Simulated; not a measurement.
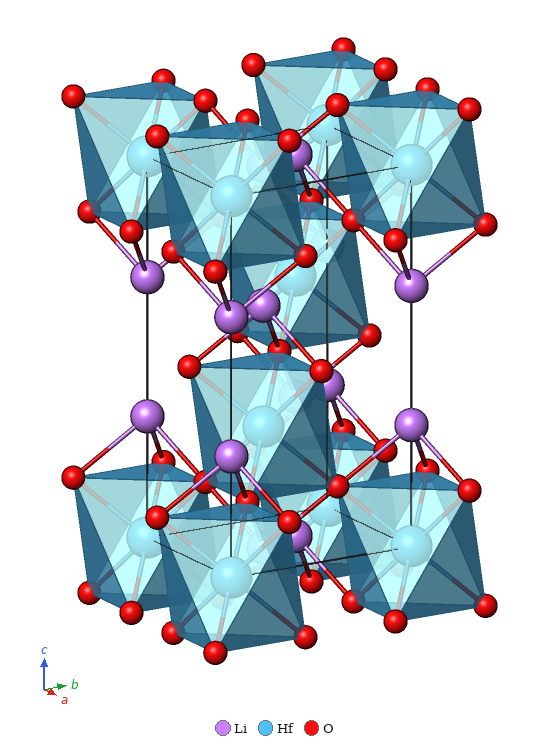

This polyhedral model is shown slightly off an axis. The conventional unit cell is outlined; an atom on or near a face, edge or corner is repeated at each equivalent position. A few atoms beyond the faces are included. Cell: a = 5.60 Å, b = 5.60 Å, c = 8.01 Å, α = 90.00°, β = 90.00°, γ = 120.00°.

The cell started as a structure type filled with these elements by a generator (whether the compound takes this form wasn't checked). Earlier steps of the study may have refined or changed the cell and positions. A calculation with the program used it as input.

> Summary of the structure:

Formula: Li2HfO3. The lattice is rhombohedral (trigonal R) and the space group R-3m (No. 166). It has 18 atoms to the cell (6 Li, 3 Hf, 9 O). The polyhedra are HfO6 octahedra; they share corners. Li bonds to three O in a trigonal pyramidal arrangement at about 2.0 Å. Hf is linked to six O in a distorted octahedral arrangement at about 2.1 Å. The O atoms are each bonded to two Li and two Hf in a distorted square planar arrangement (about 2.0 Å to Li, 2.1 Å to Hf). The bonds build a three-dimensional framework.

Results below were computed with DFT PBE, scalar-relativistic, plane waves, PAW; the settings were plane waves up to 420 eV, k-points about 0.25 Å⁻¹ apart, Gaussian smearing of 0.02 eV, no spin polarisation.

> Metal or not?

A semiconductor at this level, with a gap of 1.93 eV, indirect.

> Give the Bader charge of each element.

Li +0.89 e; Hf +2.58 e; O -1.46 e.

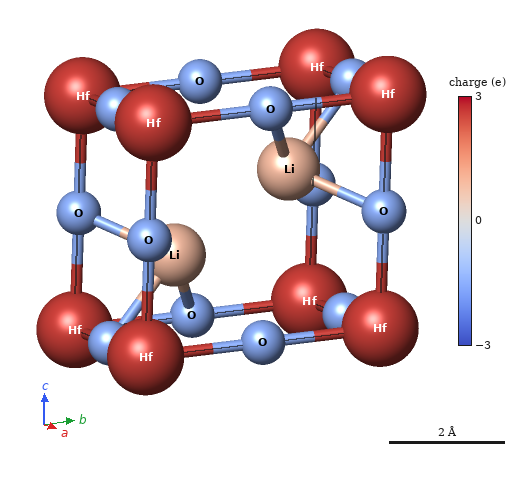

The atoms coloured by those charges. The run's cell of 6 atoms is drawn, so axes and origin can differ from the first picture.

> Do the forces and the stress vanish for this geometry?

Yes. All forces vanish to within 0.01 eV/Å. The pressure is 0.0 GPa, close to zero.

Timing: the PBE single point behind this (6 atoms in its input) took 57 s (wall time) on one thread of Intel Xeon Platinum 8488C (Sapphire Rapids), with a peak memory of 0.51 GiB. The command was `dft run input.yaml --threads 1 --pin off --max-ram 2560MiB --backend cpu --events-out ev --progress --plain --runs-dir out`. The host was shared, so the time is rough. The program was a development build.
